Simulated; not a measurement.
System: In4Ga8N11.

```
In Ga N
1.0
    -0.03993    5.79043   -0.01710
     4.94614    2.84453    5.39724
     5.00058    2.87646   -5.46500
In Ga N
4 8 11
Direct
  0.66872 0.99511 0.00739
  0.67470 0.49755 0.50065
  0.31672 0.71692 0.23764
  0.33224 0.24420 0.75752
  0.99292 0.66938 0.67117
  0.99667 0.16370 0.17440
  0.33400 0.31988 0.34544
  0.33305 0.82781 0.83124
  0.01119 0.07155 0.58043
  0.99410 0.58708 0.08533
  0.68274 0.41800 0.91764
  0.66202 0.91526 0.42347
  0.98214 0.35985 0.00323
  0.97501 0.85565 0.49376
  0.33412 0.99964 0.63900
  0.02668 0.25050 0.39064
  0.02461 0.75219 0.88891
  0.66665 0.61086 0.74852
  0.66607 0.11135 0.25121
  0.67542 0.69891 0.29943
  0.69805 0.19665 0.80457
  0.30635 0.94426 0.05308
  0.30718 0.44772 0.55761
```

Space group P1; a generated structure, not necessarily the stable one; computed without spin polarisation.

Computed with DFT PBE, scalar-relativistic, plane waves, PAW.

What will maps of the valence pseudo-density and electron localisation function show?

Ga–N (1.94 Å): ρ is about 0.75 e/Å³ halfway; the ELF peaks at about 0.85 in the valence shell of N, 0.7 Å from its nucleus, and is about 0.45 at the midpoint.
In–N (2.20 Å): ρ at the midpoint is about 0.55 e/Å³; the ELF peaks at about 0.85 in the valence shell of N, 0.7 Å from its nucleus, and is about 0.25 at the midpoint; no localised pair shows between them.
Ga–N (1.96 Å): the density is about 0.73 e/Å³ at the midpoint; the ELF peaks at about 0.85 in the valence shell of N, 0.7 Å from its nucleus, and is about 0.45 at the midpoint.
In–N (2.25 Å): ρ is about 0.5 e/Å³ halfway; the ELF peaks at about 0.85 in the valence shell of N, 0.7 Å from its nucleus, and is about 0.25 at the midpoint; no localised pair shows between them.

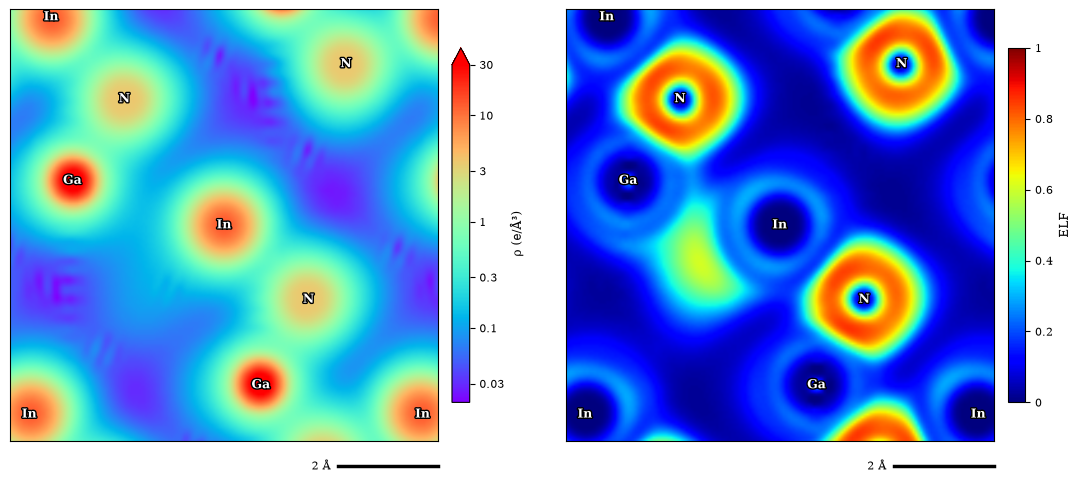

Computed valence pseudo-density and electron localisation function on the (100) plane of the conventional cell, in this order. 

The PBE single point behind this (23 atoms in its input) took 4.4 min on 4 threads of Intel Xeon at 2.5 GHz (Skylake/Cascade Lake), with a peak memory of 2.7 GiB. Launch command: `dft run input.yaml --threads 4 --pin off --max-ram 9216MiB --backend cpu --events-out ev --progress --plain --runs-dir out`. The host was shared, and the program was a development build.
